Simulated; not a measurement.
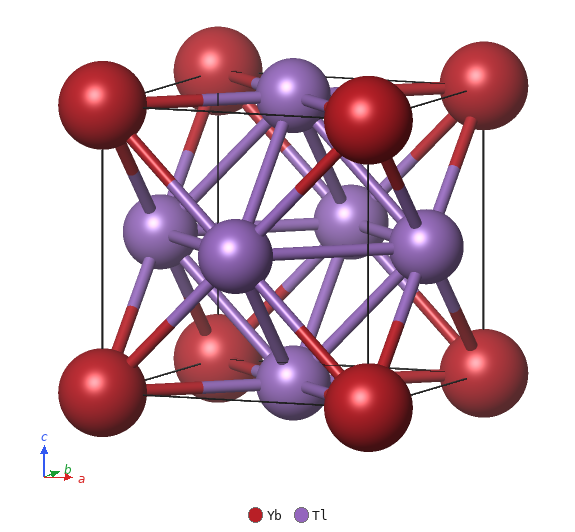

The crystal in a ball-and-stick representation, seen slightly off an axis. Thin lines show the conventional unit cell, with boundary atoms drawn in all their periodic places.

Bond cut-offs: Tl–Tl up to 3.54 Å, Tl–Yb up to 3.65 Å (cut-off distances).

Count the atoms and give the formula.

Answer. YbTl₃. The cell holds 1 Yb, 3 Tl, counting shared atoms by their share.

What kind of lattice is this?

Answer. Primitive cubic.

Describe the bonded network.

Answer. The bonds build a three-dimensional framework.

The structure comes from a structure type known for this compound. Earlier steps of the study may have refined or changed the cell and positions. It was run through an electronic-structure code as a DFT input.

Time and hardware: the PBEsol single point behind this (4 atoms in its input) took 1.7 s on 8 threads of Intel Xeon, with a peak memory of 0.57 GiB. The host was shared, so the time is rough. The program was a development build.
